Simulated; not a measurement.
## Electronic structure of Ga2O3 in real space

```xyz
10
Lattice="3.1633 0.0000 0.0000 0.0000 10.0005 0.0000 0.0000 0.0000 4.7478" Properties=species:S:1:pos:R:3 pbc="T T T"
Ga    0.0000    6.6399    0.0085
Ga    1.5817    1.6397    2.3824
Ga    0.0000    3.3607    0.0085
Ga    1.5817    8.3608    2.3824
O     1.5817    7.1100    0.9324
O     0.0000    2.1097    3.3063
O     1.5817    2.8905    0.9324
O     0.0000    7.8908    3.3063
O     1.5817    0.0000    1.6789
O     0.0000    5.0003    4.0528
```

Space group Imm2; a structure generated by program, which may or may not match a known phase.

These are results of an electronic-structure code, DFT PBE, scalar-relativistic, plane waves, PAW, not measurements.

The density is the valence pseudo-density of a PAW calculation; it isn't the true density close to the nuclei.

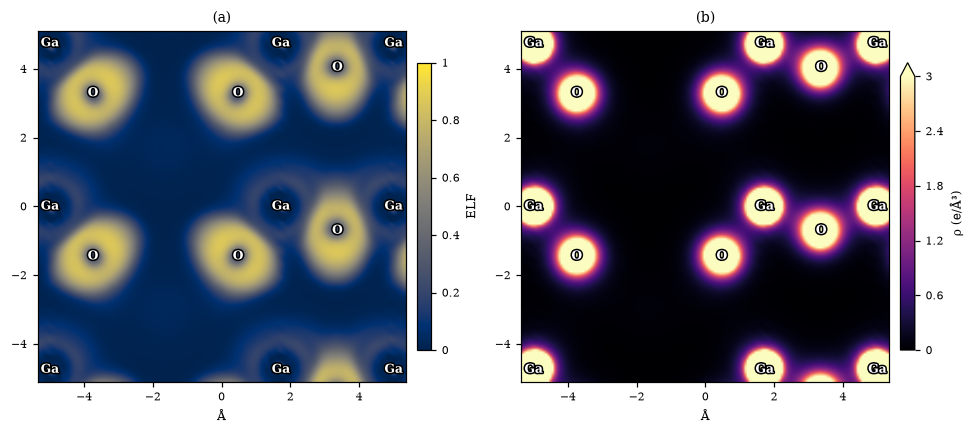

Figure 1. (a) electron localisation function; (b) valence pseudo-density on the (100) plane of the conventional cell.

Q: Describe what can be read from this map.

A:
- Atoms in the plane: Ga and O.
- Ga–O (1.78 Å): the density is about 0.94 e/Å³ at the midpoint; the ELF peaks at about 0.80 in the valence shell of O, 0.6 Å from its nucleus, and is about 0.40 at the midpoint.
- Ga–O (1.92 Å): ρ at the midpoint is about 0.7 e/Å³; the ELF peaks at about 0.85 in the valence shell of O, 0.6 Å from its nucleus, and is about 0.35 at the midpoint.
- Between the atoms the lowest density in this plane is 0.003 e/Å³.
- The ELF also peaks beside O, away from the bonds: lone-pair regions.

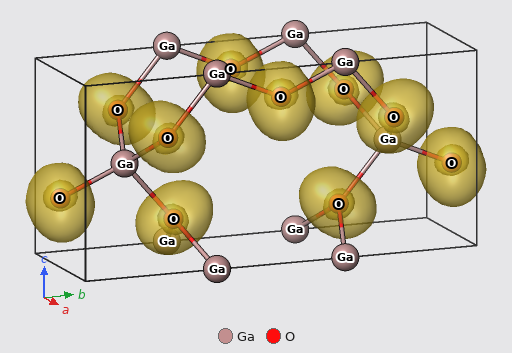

Figure 2. Isosurface of the electron localisation function at 0.7 (yellow), seen slightly off an axis. Core shells and regions of very low density are left out. Sticks mark near contacts.

Q: Identify the bonds, lone pairs and shells in this picture.

A: The ELF exceeds this value in six regions wrapped around O (the valence shell of each), counted in one cell of 10 atoms. Any copies at cell faces, edges or corners count once.


 Ga–O (1.89 Å): the ELF peaks at about 0.80 in the valence shell of O, 0.6 Å from its nucleus, and is about 0.35 at the midpoint.

Q: Which way does charge flow, and how much by Bader's partition?

A: Electrons move from Ga towards O. Bader charges: Ga +1.86 and O −1.24 e.

Q: Does the calculation give a band gap?

A: It is gapped, with a Kohn–Sham gap of 1.6 eV at the computed k-points (the band edges may lie off the mesh, which would make the gap smaller).

Time and hardware: the PBE single point behind this (5 atoms in its input) took 4.2 min of wall time on one thread of Intel Xeon Platinum 8259CL (Skylake/Cascade Lake), with a peak memory of 0.97 GiB. Command: `dft run input.yaml --threads 1 --pin off --max-ram 3072MiB --backend cpu --events-out ev --progress --plain --runs-dir out`. The host was shared, and the program was a development build.
